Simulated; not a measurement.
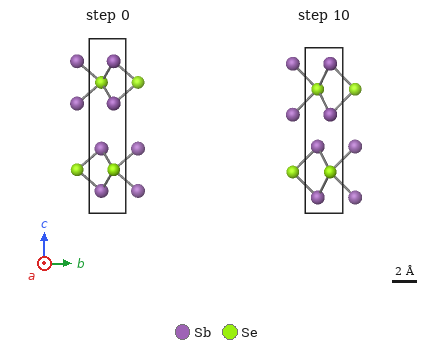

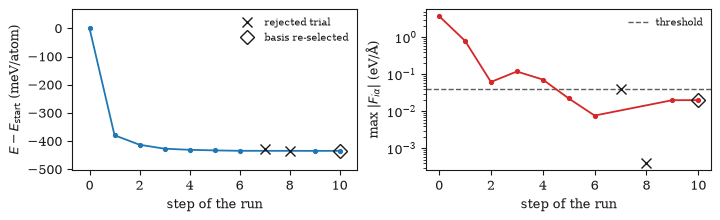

First and last geometry of a relaxation of solid Sb$_{2}$Se (a generated structure, set up in P6_3/mmc) (coarse preliminary run), with the history of the run. A ball-and-stick model of the cell of the calculation, seen along the a axis.

The calculation used an electronic-structure code, DFT PBE, scalar-relativistic, plane waves, PAW.

The input:
```yaml
crystal:
  lattice:
    - [3.52578661, 0.0, 0.0]
    - [-1.76289331, 3.05342077, 0.0]
    - [0.0, 0.0, 14.588967]
  atoms:
    - { symbol: Sb, position: [0.33333333, 0.66666667, 0.87100077] }
    - { symbol: Sb, position: [0.66666667, 0.33333333, 0.37100077] }
    - { symbol: Sb, position: [0.33333333, 0.66666667, 0.62899923] }
    - { symbol: Sb, position: [0.66666667, 0.33333333, 0.12899923] }
    - { symbol: Se, position: [0.66666667, 0.33333333, 0.75] }
    - { symbol: Se, position: [0.33333333, 0.66666667, 0.25] }
basis:
  ecutwfc: 420
kpoints:
  mp_grid: { grid: [6, 6, 2] }
hamiltonian:
  xc: pbe
scf:
  occupations: { method: gaussian, width: 0.1 }
  lower_state_search: "off"
output:
  forces: true
  stress: true
  eigenvalues: true
relax:
  adjacent_minimum: "off"
  f_tol: 0.04
  max_steps: 70
  cell: { stress_tol: 0.4 }
```

Command:
```bash
dft run input.yaml --threads 1 --pin off --max-ram 2560MiB --backend cpu --events-out ev --progress --plain --runs-dir out
```

### Did the run converge, and what did it change?

It converged. The largest moves relative to the cell, 0.45 Å, are those of Sb1, Sb2, Sb3 and Sb4. Sb4 goes along −c. Se stays in place. The drawn cell changes as follows: a = b 3.526 → 3.609 Å (+2.4 %), c 14.589 → 13.832 Å (−5.2 %); the volume changes by −0.7 %. Among the contacts that change: Sb1–Se5 2.694 → 2.978 Å. Among the angles between lasting bonds that change: Sb1–Se5–Sb3 81.9° → 91.2°, Sb1–Se5–Sb1 81.7° → 74.6°, Se5–Sb1–Se5 81.7° → 74.6°. The space group stays P6_3/mmc (No. 194). After 7 accepted moves (10 points after the start) the energy has fallen by 434 meV per atom. Largest force component: 3.8 eV/Å at the start, 0.02 eV/Å at the end. Pressure: 14.10 GPa at the start and −0.02 GPa at the end. The line search rejected the trial steps at points 7, 8 of the run, counted from 0. At 1 point the geometry stayed and the basis and grid were re-selected for the new cell (energy shift of less than 0.05 meV per atom at most each time).

Limits of the set-up: without a dispersion correction the spacing of layers or molecules that only dispersion holds together is unreliable.

The PBE cell relaxation behind this (6 atoms in its input) took 92 s of wall time on one thread of Arm Neoverse V1, with a peak memory of 0.45 GiB. The host was shared, and the program was a development build.
